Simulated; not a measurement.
System: HfTe₂.

Calculation: relaxed lattice of one prototype by several density functionals, zero stress, symmetry kept, spin-unpolarised plane waves.

- prototype: 1T (CdI2) bulk
- atoms in cell: 3
- periodic directions: 3

What does the calculation give for the volume per atom by functional? The cases: r2SCAN+rVV10; PBE-D4; PBE-D3(BJ).

PBE-D3(BJ) gives 28.819 Å³, PBE-D4 29.063 Å³ and r2SCAN+rVV10 30.824 Å³.

| functional | volume per atom (Å³) | lattice constant a (Å) | lattice constant c (Å) |
| --- | --- | --- | --- |
| r2SCAN+rVV10 | 30.824 | 3.974 | 6.760 |
| PBE-D4 | 29.063 | 3.903 | 6.608 |
| PBE-D3(BJ) | 28.819 | 3.890 | 6.596 |

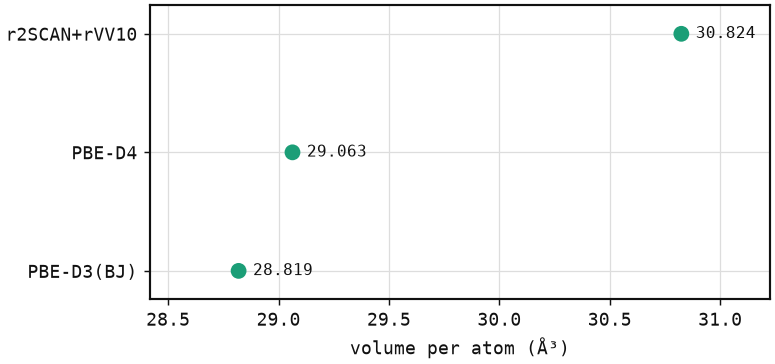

Timing: 3 timed runs behind this (inputs of 3 atoms) took 16 to 81 s of wall time each, on 2 threads (processor not recorded). The program was a development build.
